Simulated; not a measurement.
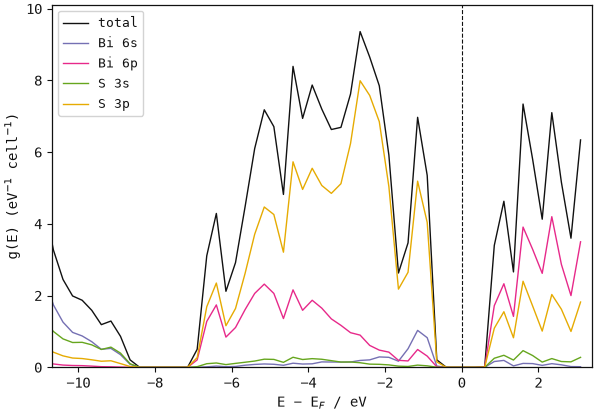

Density of states of Bi2S3, space group C2/m (No. 12), 10 atoms in the cell, a structure borrowed from another compound. Method: DFT with r2SCAN, PAW plane waves, no spin polarisation, 7×7×3 k mesh, 500 eV cutoff, Fermi-Dirac smearing of 0.1 eV. Energies are counted from the Fermi level. The partial curves are projected on Löwdin-orthogonalised atomic shells.

There is a gap; over the k points computed it is 1.27 eV. By projected weight, the top eV of the valence band is S 3p (75 %) and Bi 6s (15 %); the bottom eV of the conduction band is Bi 6p (55 %) and S 3p (35 %). The upper group of valence states starts about 6.3 eV under the valence-band top (which lies at −0.6 eV on this axis), with a gap beneath it; it holds about 36 electrons a cell.

The structure was built from a prototype or by substitution, so it need not be a known phase. The atoms aren't at rest in this cell (largest force 1.2 eV/Å), so the relaxed material can differ. The cell is at 10 GPa in this functional. Spin-orbit coupling is left out, which matters for Bi.

Timing: the run behind this (10 atoms in its input) needed 1.8 min on one thread (processor not recorded). The program was a development build.
